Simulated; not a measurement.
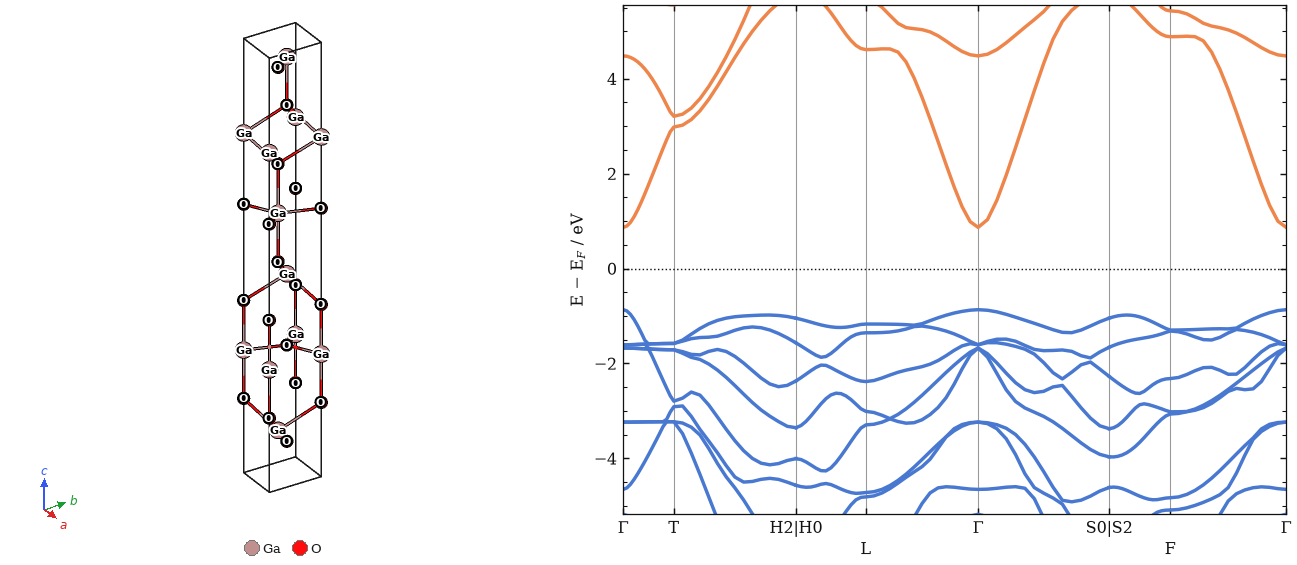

Band structure, beside the structure. Energies are counted from the Fermi level.

This input was run:

```
crystal:
  lattice:
    - [1.5932817918, 0.9198816881, 6.0456243975]
    - [-1.5932817918, 0.9198816881, 6.0456243975]
    - [0.0, -1.8397633261, 6.0456244051]
  atoms:
    - { symbol: Ga, position: [0.217827, 0.217827, 0.217827] }
    - { symbol: Ga, position: [0.717777, 0.717777, 0.717777] }
    - { symbol: O, position: [0.381899, 0.381899, 0.381899] }
    - { symbol: O, position: [0.603523, 0.603523, 0.603523] }
    - { symbol: O, position: [0.829153, 0.829153, 0.829153] }
basis:
  ecutwfc: 420
kpoints:
  mp_grid: { grid: [12, 12, 12] }
  band_path:
    path:
      - [[0.0, 0.0, 0.0], [-0.5, -0.5, -0.5], [-0.5, -0.18210109, -0.81789891]]
      - [[-0.18210109, 0.18210109, -0.5], [0.0, 0.0, -0.5], [0.0, 0.0, 0.0], [0.0, 0.34105054, -0.34105054]]
      - [[-0.34105054, 0.0, -0.65894946], [-0.5, 0.0, -0.5], [0.0, 0.0, 0.0]]
    npoints: 14
hamiltonian:
  xc: pbe
scf:
  occupations: { method: gaussian, width: 0.02 }
  n_extra_bands: 12
output:
  forces: true
  stress: true
  eigenvalues: true
  populations: true
  dos: { projected: true, de: 0.02, nscf_kmesh: { grid: [18, 18, 18] } }
  bader: true
  write_density: true
  write_potential: true
  elf: true
  volumetric_format: npy
```

Run as:
```bash
dft run input.yaml --threads 1 --pin off --max-ram 3072MiB --backend cpu --events-out ev --progress --plain --runs-dir out
```

> Read off the fundamental gap and say whether it is direct.

The material is gapped. The gap along this path is 1.73 eV and direct: both edges lie at Γ.

> What are the direct gaps at T, F and L?

The direct gaps are 4.56 eV at T, 6.18 eV at F and 5.78 eV at L.

> How many bands meet at the valence-band top?

The top valence level at Γ is a single band, not degenerate (spin aside).

The structure is an invented one, so it need not be a known or stable phase.

The PBE single point behind this (5 atoms in its input) took 1.8 min (wall time) on one thread of Intel Xeon 6975P-C (Granite Rapids), with a peak memory of 0.83 GiB. The host was shared with other jobs. The program was a development build.
